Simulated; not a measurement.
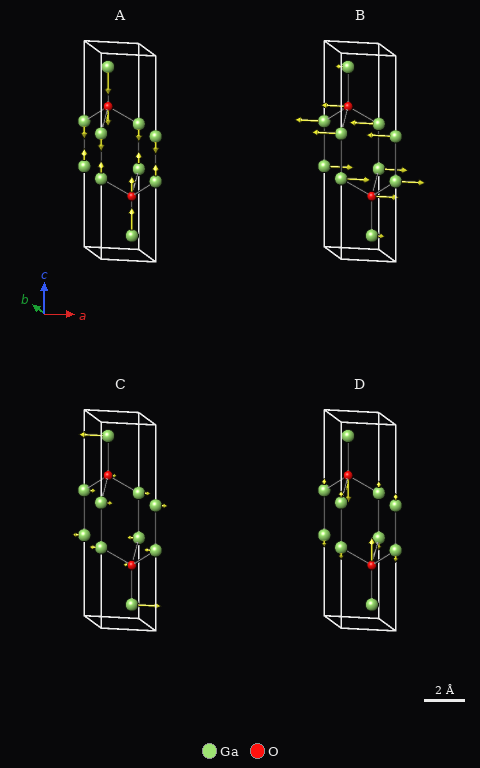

Four optical modes of a crystal of Ga2O (a generated structure) relaxed at 25 GPa at the zone centre, in no order (one member of each degenerate set). Displacements are drawn as yellow arrows; their common scale and sign are arbitrary. The picture is a ball-and-stick view of the cell of the calculation, seen slightly off an axis.

These are results of DFT PBE, scalar-relativistic, plane waves, PAW, not measurements. Settings: plane-wave cutoff 420 eV; k-point mesh 12 × 12 × 4; occupations fermi dirac; smearing width 0.15 eV; target pressure 25 GPa; no spin polarisation.

The frequencies depend somewhat on the k-mesh and the smearing.

Rank the modes by frequency, softest first.

B (41i cm⁻¹), C (72 cm⁻¹), A (184 cm⁻¹), D (490 cm⁻¹). B, E_g: All motion is along a; atoms of one kind move against one another, with no net shift of any sublattice; the Ga–Ga, Ga–O bond lengths don't change to first order, so for these it is a bending, tilting or sliding motion; the kinetic energy is shared as Ga 84 %, O 16 %. C, E_g: All motion is along a; atoms of one kind move against one another, with no net shift of any sublattice; it mainly bends the Ga–Ga, Ga–O bonds; the kinetic energy is shared as Ga 99 %, O 1 %. A, A₁g: All motion is along c; atoms of one kind move against one another, with no net shift of any sublattice; of the bonds it mainly stretches Ga–Ga; the kinetic energy is shared as Ga 92 %, O 8 %. D, A₁g: The Ga (2d) atoms hardly move; all motion is along c; atoms of one kind move against one another, with no net shift of any sublattice; it stretches the Ga–O bonds (2.05 Å); the kinetic energy is shared as O 74 %, Ga 26 %. The crystal is metallic in this run.

Limits of the set-up: without a dispersion correction the spacing of layers or molecules that only dispersion holds together is unreliable.

Time and hardware: the PBE phonon run behind this needed 2.2 min on 2 threads of virtual AMD Turin (Zen 5), with a peak memory of 1.9 GiB. Launch command: `dft run input.yaml --threads 2 --pin off --max-ram 6144MiB --backend cpu --events-out ev --progress --plain --runs-dir out`. The host was shared with other jobs. The program was a development build.
